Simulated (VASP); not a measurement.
**Geometry relaxation of GaP**

GaP (Pm-3m, 2 atoms in the cell), computed with DFT, plane waves, PAW, settings varied from a PBE run (VASP 6.6.1).

The structure was built on a prototype by a generator.

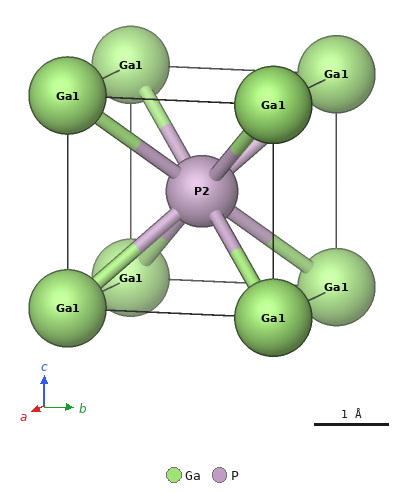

The input geometry (ball-and-stick view of the cell of the calculation, seen slightly off an axis; atoms are numbered from 1 in the order of the input). Near neighbours in the crystal (not all of them lie inside the picture): Ga has 8 P at 2.55 Å; P has 8 Ga at 2.55 Å.

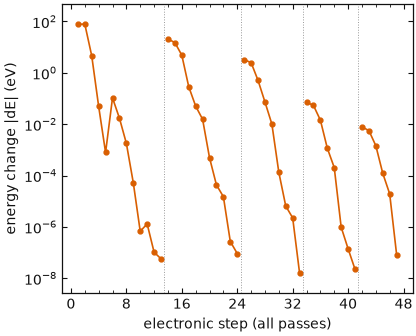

Convergence of the self-consistent field: energy change |dE| against the electronic step. Each stretch between dotted lines is the SCF of one geometry step of a relaxation. The 5 ionic steps take 6 to 13 electronic steps each. The density is held fixed in the first few steps, and dE rises again when its update begins.

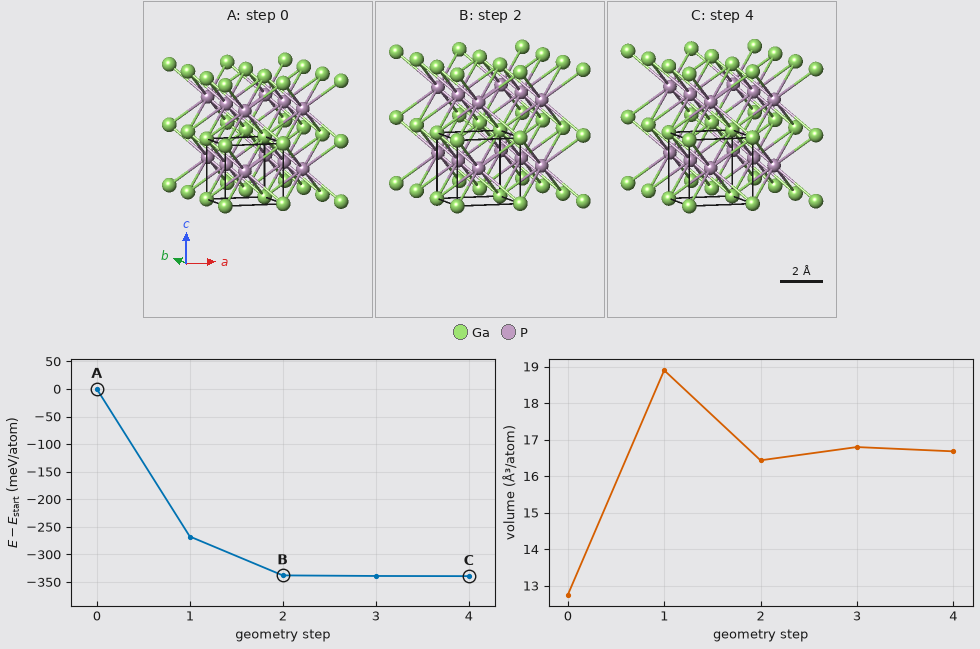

Frames of the relaxation (ball-and-stick view of the cell of the calculation, repeated 2 × 3 × 2, seen slightly off an axis) above the curves, on which the letters mark them (steps are counted from 0).

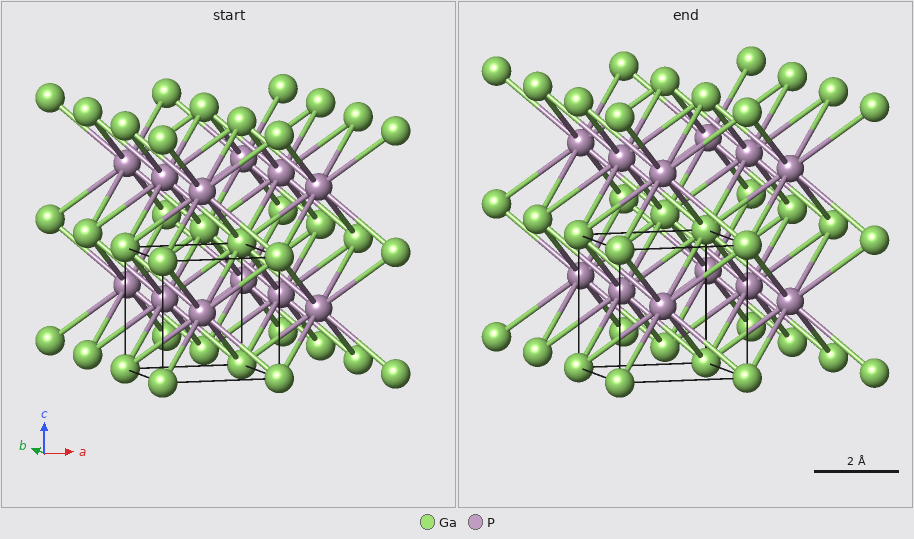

Before (left) and after (right) the relaxation, at one scale (ball-and-stick view of the cell of the calculation, repeated 2 × 3 × 2, seen slightly off an axis). After 4 geometry steps the energy has fallen by 339 meV per atom. All forces vanish by symmetry, so only the cell relaxes. The atoms keep their places relative to the cell (all moves are under 0.005 Å). Cell: a = b = c 2.943 → 3.219 Å (+9.4 %). Volume +30.8 %. Among the contacts that change: Ga1–P2 2.549 → 2.788 Å. The space group stays Pm-3m (No. 221). (Atoms are counted from 1 in the order of the input.)

The input and output of the run follow.

INCAR:
```
ENCUT = 600.000000
SIGMA = 0.020000
EDIFF = 1.00e-07
EDIFFG = -5.00e-03
GGA = PE
PREC = Accurate
IBRION = 2
ISIF = 3
ISMEAR = -1
NBANDS = 16
NELM = 120
NSW = 40
LASPH = .TRUE.
LCHARG = .FALSE.
LWAVE = .FALSE.
LREAL = .TRUE.
```

KPOINTS:
```
KPOINTS created by Atomic Simulation Environment
0
Gamma
8 8 8
0 0 0
```

POSCAR:
```
Ga P
 1.0000000000000000
     2.9433940262000000    0.0000000000000000    0.0000000000000000
     0.0000000000000000    2.9433940262000000    0.0000000000000000
     0.0000000000000000    0.0000000000000000    2.9433940262000000
 Ga  P
   1   1
Cartesian
  0.0000000000000000  0.0000000000000000  0.0000000000000000
  1.4716970131000000  1.4716970131000000  1.4716970131000000
```

Command:
```bash
mpirun -np 1 vasp_std
```

OSZICAR:
```
N       E                     dE             d eps       ncg     rms          rms(c)
DAV:   1     0.771510512533E+02    0.77151E+02   -0.97446E+03  1248   0.204E+03
DAV:   2    -0.239952351298E+01   -0.79551E+02   -0.75835E+02  1312   0.331E+02
DAV:   3    -0.703135692343E+01   -0.46318E+01   -0.45825E+01  1344   0.598E+01
DAV:   4    -0.708104311441E+01   -0.49686E-01   -0.49668E-01  1416   0.620E+00
DAV:   5    -0.708183152568E+01   -0.78841E-03   -0.78839E-03  1432   0.759E-01    0.517E+00
DAV:   6    -0.697618680770E+01    0.10564E+00   -0.14085E-01  1576   0.115E+01    0.309E+00
DAV:   7    -0.695902446137E+01    0.17162E-01   -0.31651E-02  1744   0.258E+00    0.911E-01
DAV:   8    -0.695723653792E+01    0.17879E-02   -0.36626E-03  1400   0.930E-01    0.736E-02
DAV:   9    -0.695718422904E+01    0.52309E-04   -0.34733E-04  1456   0.202E-01    0.736E-02
DAV:  10    -0.695718355572E+01    0.67332E-06   -0.11649E-05  1296   0.306E-02    0.367E-02
DAV:  11    -0.695718485798E+01   -0.13023E-05   -0.12593E-06  1496   0.106E-02    0.121E-03
DAV:  12    -0.695718496120E+01   -0.10322E-06   -0.84405E-08   920   0.416E-03    0.999E-04
DAV:  13    -0.695718490439E+01    0.56817E-07   -0.54771E-09   712   0.794E-04
   1 F= -.69571849E+01 E0= -.69568239E+01  d E =-.695718E+01
       N       E                     dE             d eps       ncg     rms          rms(c)
DAV:   1    -0.278035910839E+02   -0.20846E+02   -0.39873E+02  1176   0.562E+02    0.245E+01
DAV:   2    -0.127259463227E+02    0.15078E+02   -0.21571E+01  1376   0.584E+01    0.126E+01
DAV:   3    -0.784695072895E+01    0.48790E+01   -0.92337E+00  1248   0.414E+01    0.129E+00
DAV:   4    -0.755867201582E+01    0.28828E+00   -0.70903E-01  1400   0.129E+01    0.926E-01
DAV:   5    -0.750801473898E+01    0.50657E-01   -0.57688E-02  1336   0.327E+00    0.372E-01
DAV:   6    -0.749246322523E+01    0.15552E-01   -0.77318E-02  1328   0.489E+00    0.135E-01
DAV:   7    -0.749196890118E+01    0.49432E-03   -0.30003E-03  1440   0.850E-01    0.562E-02
DAV:   8    -0.749201183943E+01   -0.42938E-04   -0.23303E-04  1368   0.139E-01    0.193E-02
DAV:   9    -0.749199682988E+01    0.15010E-04   -0.49726E-05  1336   0.122E-01    0.727E-03
DAV:  10    -0.749199709830E+01   -0.26842E-06   -0.18863E-06  1552   0.137E-02    0.292E-03
DAV:  11    -0.749199718993E+01   -0.91626E-07   -0.49270E-07   992   0.116E-02
   2 F= -.74919972E+01 E0= -.74902241E+01  d E =-.534812E+00
       N       E                     dE             d eps       ncg     rms          rms(c)
DAV:   1    -0.107334227730E+02   -0.32414E+01   -0.34718E+01  1272   0.816E+01    0.107E+01
DAV:   2    -0.822574477917E+01    0.25077E+01   -0.52088E+00  1360   0.716E+01    0.439E+00
DAV:   3    -0.771645881168E+01    0.50929E+00   -0.31620E-01  1544   0.800E+00    0.146E+00
DAV:   4    -0.764316095264E+01    0.73298E-01   -0.37135E-02  1480   0.195E+00    0.442E-01
DAV:   5    -0.763309133312E+01    0.10070E-01   -0.60752E-03  1288   0.923E-01    0.708E-02
DAV:   6    -0.763295754137E+01    0.13379E-03   -0.32544E-04  1464   0.142E-01    0.103E-02
DAV:   7    -0.763296403556E+01   -0.64942E-05   -0.10293E-05  1328   0.349E-02    0.514E-03
DAV:   8    -0.763296627937E+01   -0.22438E-05   -0.27283E-06  1248   0.195E-02    0.179E-03
DAV:   9    -0.763296629496E+01   -0.15591E-07   -0.66328E-08   840   0.225E-03
   3 F= -.76329663E+01 E0= -.76320313E+01  d E =-.675781E+00
       N       E                     dE             d eps       ncg     rms          rms(c)
DAV:   1    -0.770459109591E+01   -0.71625E-01   -0.91377E-01  1224   0.165E+01    0.153E+00
DAV:   2    -0.765080986379E+01    0.53781E-01   -0.83274E-02  1352   0.542E+00    0.723E-01
DAV:   3    -0.763644274533E+01    0.14367E-01   -0.16367E-02  1360   0.228E+00    0.136E-01
DAV:   4    -0.763528651459E+01    0.11562E-02   -0.12138E-03  1496   0.475E-01    0.543E-02
DAV:   5    -0.763508214514E+01    0.20437E-03   -0.14234E-04  1328   0.157E-01    0.825E-03
DAV:   6    -0.763508117374E+01    0.97139E-06   -0.94799E-06  1392   0.503E-02    0.283E-03
DAV:   7    -0.763508131357E+01   -0.13982E-06   -0.10398E-06  1440   0.135E-02    0.198E-03
DAV:   8    -0.763508133574E+01   -0.22173E-07   -0.70074E-08   640   0.322E-03
   4 F= -.76350813E+01 E0= -.76341209E+01  d E =-.677896E+00
       N       E                     dE             d eps       ncg     rms          rms(c)
DAV:   1    -0.764291803706E+01   -0.78367E-02   -0.92395E-02  1232   0.506E+00    0.498E-01
DAV:   2    -0.763727791075E+01    0.56401E-02   -0.90869E-03  1360   0.194E+00    0.231E-01
DAV:   3    -0.763582892304E+01    0.14490E-02   -0.14880E-03  1392   0.694E-01    0.480E-02
DAV:   4    -0.763570633678E+01    0.12259E-03   -0.11754E-04  1456   0.135E-01    0.171E-02
DAV:   5    -0.763568701228E+01    0.19324E-04   -0.15938E-05  1344   0.537E-02    0.211E-03
DAV:   6    -0.763568709558E+01   -0.83300E-07   -0.53897E-07  1440   0.663E-03
   5 F= -.76356871E+01 E0= -.76347345E+01  d E =-.678502E+00
```

Parts of OUTCAR:
```
k-points           NKPTS =     35   k-points in BZ     NKDIM =     35   number of bands    NBANDS=     16

   NELECT =      18.0000    total number of electrons

   dimension x,y,z NGX =    24 NGY =   24 NGZ =   24
   dimension x,y,z NGXF=    48 NGYF=   48 NGZF=   48

  energy-cutoff  :      600.00
  volume of cell :       33.36
      direct lattice vectors                 reciprocal lattice vectors
     3.219136306  0.000000000  0.000000000     0.310642329 -0.000000000  0.000000000
     0.000000000  3.219136306  0.000000000    -0.000000000  0.310642329 -0.000000000
     0.000000000  0.000000000  3.219136306     0.000000000  0.000000000  0.310642329

 k-points in reciprocal lattice and weights: KPOINTS created by Atomic Simulation Env
   0.00000000  0.00000000  0.00000000       0.002
   0.12500000  0.00000000  0.00000000       0.012
   0.25000000  0.00000000  0.00000000       0.012
   0.37500000  0.00000000  0.00000000       0.012
   0.50000000  0.00000000  0.00000000       0.006
   0.12500000  0.12500000  0.00000000       0.023
   0.25000000  0.12500000  0.00000000       0.047
   0.37500000  0.12500000  0.00000000       0.047
   0.50000000  0.12500000  0.00000000       0.023
   0.25000000  0.25000000  0.00000000       0.023
   0.37500000  0.25000000  0.00000000       0.047
   0.50000000  0.25000000  0.00000000       0.023
   0.37500000  0.37500000  0.00000000       0.023
   0.50000000  0.37500000  0.00000000       0.023
   0.50000000  0.50000000  0.00000000       0.006
   0.12500000  0.12500000  0.12500000       0.016
   0.25000000  0.12500000  0.12500000       0.047
   0.37500000  0.12500000  0.12500000       0.047
   0.50000000  0.12500000  0.12500000       0.023
   0.25000000  0.25000000  0.12500000       0.047
   0.37500000  0.25000000  0.12500000       0.094
   0.50000000  0.25000000  0.12500000       0.047
   0.37500000  0.37500000  0.12500000       0.047
   0.50000000  0.37500000  0.12500000       0.047
   0.50000000  0.50000000  0.12500000       0.012
   0.25000000  0.25000000  0.25000000       0.016
   0.37500000  0.25000000  0.25000000       0.047
   0.50000000  0.25000000  0.25000000       0.023
   0.37500000  0.37500000  0.25000000       0.047
   0.50000000  0.37500000  0.25000000       0.047
   0.50000000  0.50000000  0.25000000       0.012
   0.37500000  0.37500000  0.37500000       0.016
   0.50000000  0.37500000  0.37500000       0.023
   0.50000000  0.50000000  0.37500000       0.012
   0.50000000  0.50000000  0.50000000       0.002

 E-fermi :   7.2645

 k-point     1 :       0.0000    0.0000    0.0000
  band No.  band energies     occupation
      1      -7.7327      2.00000
      2      -7.7327      2.00000
      3      -7.5913      2.00000
      4      -7.5913      2.00000
      5      -7.5913      2.00000
      6      -6.4931      2.00000
      7       6.0094      2.00000
      8       6.3679      2.00000
      9       6.3679      2.00000
     10       6.3679      2.00000
     11      11.5745      0.00000
     12      11.5745      0.00000
     13      17.6794      0.00000
     14      17.6794      0.00000
     15      17.6794      0.00000
     16      21.0099      0.00000

 k-point     2 :       0.1250    0.0000    0.0000
  band No.  band energies     occupation
      1      -7.7306      2.00000
      2      -7.7165      2.00000
      3      -7.5996      2.00000
      4      -7.5996      2.00000
      5      -7.5904      2.00000
      6      -6.2891      2.00000
      7       3.9855      2.00000
      8       6.5600      2.00000
      9       6.5600      2.00000
     10       7.4879      0.00003
     11      11.7590      0.00000
     12      12.9034      0.00000
     13      16.5675      0.00000
     14      16.5675      0.00000
     15      16.8969      0.00000
     16      21.1270      0.00000

 k-point     3 :       0.2500    0.0000    0.0000
  band No.  band energies     occupation
      1      -7.7254      2.00000
      2      -7.6790      2.00000
      3      -7.6197      2.00000
      4      -7.6197      2.00000
      5      -7.5882      2.00000
      6      -5.6902      2.00000
      7       1.6010      2.00000
      8       7.1056      1.99929
      9       7.1056      1.99929
     10       8.3478      0.00000
     11      12.2961      0.00000
     12      14.0199      0.00000
     13      14.6040      0.00000
     14      14.6040      0.00000
     15      17.1238      0.00000
     16      19.8067      0.00000

 k-point     4 :       0.3750    0.0000    0.0000
  band No.  band energies     occupation
      1      -7.7202      2.00000
      2      -7.6429      2.00000
      3      -7.6395      2.00000
      4      -7.6395      2.00000
      5      -7.5860      2.00000
      6      -4.7841      2.00000
      7      -0.4568      2.00000
      8       7.8627      0.00000
      9       7.8627      0.00000
     10       9.3874      0.00000
     11      12.4364      0.00000
     12      12.8578      0.00000
     13      12.8578      0.00000
     14      13.0862      0.00000
     15      17.7283      0.00000
     16      20.5890      0.00000

 k-point     5 :       0.5000    0.0000    0.0000
  band No.  band energies     occupation
      1      -7.7181      2.00000
      2      -7.6477      2.00000
      3      -7.6477      2.00000
      4      -7.6282      2.00000
      5      -7.5851      2.00000
      6      -4.1291      2.00000
      7      -1.5045      2.00000
      8       8.3198      0.00000
      9       8.3198      0.00000
     10      10.5725      0.00000
     11      10.9594      0.00000
     12      12.0567      0.00000
     13      12.0567      0.00000
     14      13.6130      0.00000
     15      16.7706      0.00000
     16      21.9992      0.00000

 [... the levels of 29 k-points are left out ...]

 k-point    35 :       0.5000    0.5000    0.5000
  band No.  band energies     occupation
      1      -7.7307      2.00000
      2      -7.7307      2.00000
      3      -7.7307      2.00000
      4      -7.5253      2.00000
      5      -7.5253      2.00000
      6      -0.7760      2.00000
      7       4.3213      2.00000
      8       4.3213      2.00000
      9       4.3213      2.00000
     10       5.5876      2.00000
     11       6.4446      2.00000
     12       6.4446      2.00000
     13       6.4446      2.00000
     14      25.9827      0.00000
     15      25.9827      0.00000
     16      27.3124      0.00000

  Total        0.0024090      0.0024090      0.0024090      0.0000000     -0.0000000      0.0000000
  in kB        0.1156983      0.1156983      0.1156983      0.0000000     -0.0000000      0.0000000
  external PRESSURE =       0.1156983 kB  Pullay stress =       0.0000000 kB

 POSITION                                       TOTAL-FORCE (eV/Angst)
 -----------------------------------------------------------------------------------
      0.00000      0.00000      0.00000        -0.000000     -0.000000      0.000000
      1.60957      1.60957      1.60957         0.000000      0.000000      0.000000
 -----------------------------------------------------------------------------------
    total drift:                               -0.000000      0.000000      0.000000

  FREE ENERGIE OF THE ION-ELECTRON SYSTEM (eV)
  ---------------------------------------------------
  free  energy   TOTEN  =        -7.6356870956 eV

  energy  without entropy=       -7.6337819959  energy(sigma->0) =       -7.63473455
```

CONTCAR:
```
Ga P
   1.00000000000000
     3.2191363055823548    0.0000000000000000    0.0000000000000000
     0.0000000000000000    3.2191363055823548    0.0000000000000000
     0.0000000000000000    0.0000000000000000    3.2191363055823548
  Ga              P
     1     1
Direct
     0.0000000000000000    0.0000000000000000    0.0000000000000000
     0.5000000000000000    0.5000000000000000    0.5000000000000000

  0.00000000E+00  0.00000000E+00  0.00000000E+00
  0.00000000E+00  0.00000000E+00  0.00000000E+00
```

Trajectory as extended XYZ (Å, eV, eV/Å), 5 frames, from step=None to step=None:
```
2
Lattice="2.9434 0.0000 0.0000 0.0000 2.9434 0.0000 0.0000 0.0000 2.9434" Properties=species:S:1:pos:R:3:forces:R:3 step=None energy=-6.95718
Ga    0.0000    0.0000    0.0000    0.0000   0.0000   0.0000
P     1.4717    1.4717    1.4717    0.0000   0.0000   0.0000
2
Lattice="3.3561 0.0000 0.0000 0.0000 3.3561 0.0000 0.0000 0.0000 3.3561" Properties=species:S:1:pos:R:3:forces:R:3 step=None energy=-7.49200
Ga    0.0000    0.0000    0.0000    0.0000   0.0000   0.0000
P     1.6780    1.6780    1.6780    0.0000   0.0000   0.0000
2
Lattice="3.2032 0.0000 0.0000 0.0000 3.2032 0.0000 0.0000 0.0000 3.2032" Properties=species:S:1:pos:R:3:forces:R:3 step=None energy=-7.63297
Ga    0.0000    0.0000    0.0000    0.0000   0.0000   0.0000
P     1.6016    1.6016    1.6016    0.0000   0.0000   0.0000
2
Lattice="3.2267 0.0000 0.0000 0.0000 3.2267 0.0000 0.0000 0.0000 3.2267" Properties=species:S:1:pos:R:3:forces:R:3 step=None energy=-7.63508
Ga    0.0000    0.0000    0.0000    0.0000   0.0000   0.0000
P     1.6133    1.6133    1.6133    0.0000   0.0000   0.0000
2
Lattice="3.2191 0.0000 0.0000 0.0000 3.2191 0.0000 0.0000 0.0000 3.2191" Properties=species:S:1:pos:R:3:forces:R:3 step=None energy=-7.63569
Ga    0.0000    0.0000    0.0000    0.0000   0.0000   0.0000
P     1.6096    1.6096    1.6096    0.0000   0.0000   0.0000
```

Key numbers:

| quantity | value |
| --- | --- |
| outcome | converged |
| space group (tolerance 0.01 Å) | Pm-3m (221) |
| electrons treated | 18 |
| free energy | −7.6357 eV |
| Fermi energy | 7.264 eV |
| pressure | 0.01 GPa |
| final volume | 33.36 Å³ |
| largest force (length of the vector) at the end | under 0.001 eV/Å |
| final cell | a = 3.219 Å, b = 3.219 Å, c = 3.219 Å, α = 90.00°, β = 90.00°, γ = 90.00° |
| hardware | 1 CPU thread, shared host |
| wall time | 24 s |
| peak memory | 0.14 GiB |

Notes:

Settings noted for this run: LREAL = .TRUE.. These settings are looser than, or depart from, a standard set-up, so the numbers are not reference values for this system. The volume changed by more than 5 % on the plane waves of the start, so the result carries a basis error; a second relaxation from the end is advised.

Hardware: one MPI rank of Intel Xeon 6975P-C. The machine was shared with other jobs.
